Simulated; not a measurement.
## Electronic structure of SiO2 in real space

```cif
data_structure
_symmetry_space_group_name_H-M 'P 1'
_symmetry_Int_Tables_number 1
_cell_length_a 2.6983
_cell_length_b 2.6983
_cell_length_c 27.6939
_cell_angle_alpha 90.000
_cell_angle_beta 90.000
_cell_angle_gamma 120.000
_cell_volume 174.62
loop_
_atom_site_label
_atom_site_type_symbol
_atom_site_fract_x
_atom_site_fract_y
_atom_site_fract_z
_atom_site_occupancy
Si1 Si 0.00000 0.00000 0.28887 1
O1 O 0.66667 0.33333 0.25580 1
O2 O 0.33333 0.66667 0.32194 1
```

A structure generated by program, which may or may not match a known phase.

Level of theory: DFT PBE, scalar-relativistic, plane waves, PAW.

Core electrons are frozen (PAW), and the valence fields are smoothed inside the atomic spheres.

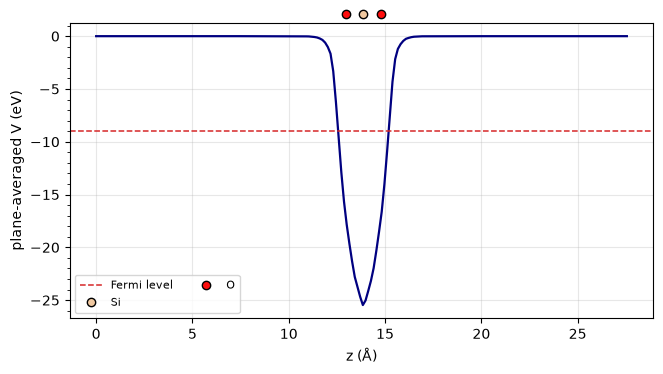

Figure 1. Plane average of the electrostatic potential energy of an electron across the slab. Circles mark the heights of the atoms.

> How far above the Fermi level of the calculation is the vacuum level?

9.0 eV. The slab has a gap, so where the Fermi level lies in it, or at its edge, is a convention, and this isn't a work function in the metallic sense.

> What are the slab's thickness and the vacuum gap?

The outermost nuclei are 1.8 Å apart, in 3 atomic planes; the rest of the cell's height, 25.9 Å, is vacuum.

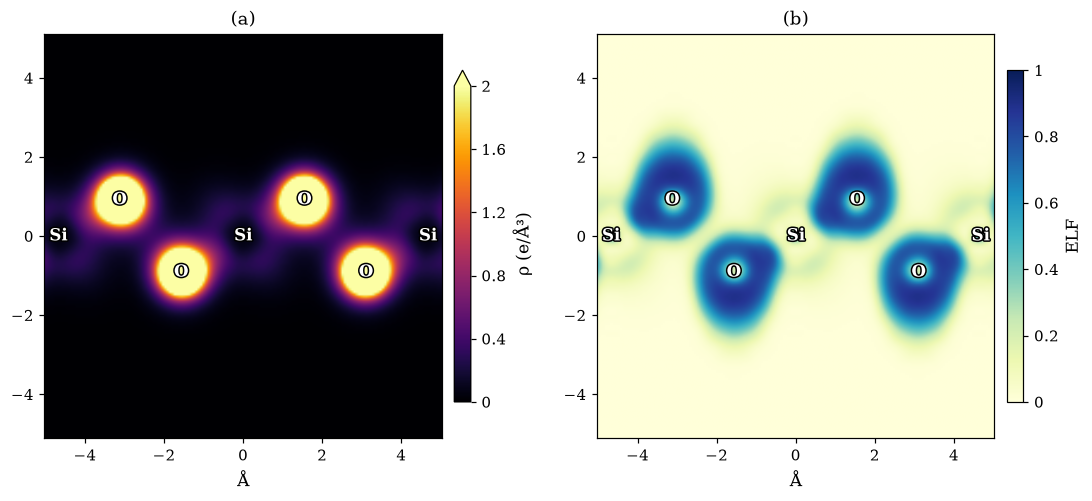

Figure 2. (a) valence pseudo-density; (b) electron localisation function on the (110) plane of the calculation cell, a cut from vacuum to vacuum.

> What does the map show?

The plane passes through Si and O nuclei. Si–O (1.81 Å): ρ is about 0.89 e/Å³ halfway; the ELF peaks at about 0.85 between the atoms. The density dies away to nearly zero in the vacuum. The ELF also peaks beside O, away from the bonds: lone-pair regions.

The PBE cell relaxation behind this (3 atoms in its input) took 25 s (wall time) on one thread of AMD EPYC 9R45 (Zen 5), with a peak memory of 0.53 GiB. The command was `dft run input.yaml --threads 1 --pin off --max-ram 2560MiB --backend cpu --events-out ev --progress --plain --runs-dir out`. The host was shared, so the time is rough. The program was a development build.
